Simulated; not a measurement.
Ba (Fd-3m, No. 227): the end point of a relaxation with the program, DFT PBE, scalar-relativistic, plane waves, PAW; the starting structure was generated, so it need not be a known form of this composition.

```
Ba
1.0
     7.67703    0.00000    0.00000
     0.00000    7.67703    0.00000
     0.00000    0.00000    7.67703
Ba
8
Cartesian
  3.8385 0.0000 3.8385
  1.9193 1.9193 1.9193
  3.8385 3.8385 0.0000
  1.9193 5.7578 5.7578
  0.0000 0.0000 0.0000
  5.7578 1.9193 5.7578
  0.0000 3.8385 3.8385
  5.7578 5.7578 1.9193
```

What will an iDPC-like image along [110] show? Simulated as the projected potential of neutral atoms (B = 0.8 Å²) blurred by a 0.79 Å probe, the thin-sample limit of integrated differential phase contrast. Shot noise was added.

The columns repeat on a centred rectangular net of 5.43 × 7.68 Å (plane group c2mm). All columns are alike (Ba). The shortest distance between visible columns is 1.92 Å in projection. Along the beam the structure repeats every 5.43 Å (by the cell; the image doesn't show it).

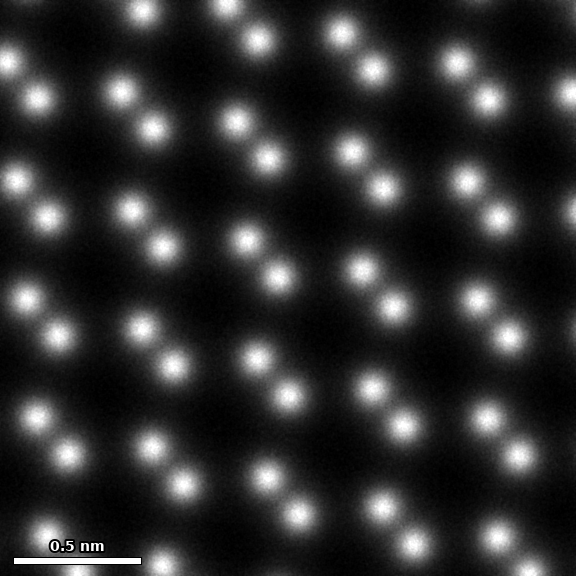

The simulated image.

Time and hardware: the PBE cell relaxation behind this (2 atoms in its input) took 15 s of wall time on one thread (processor not recorded). The program was a development build.
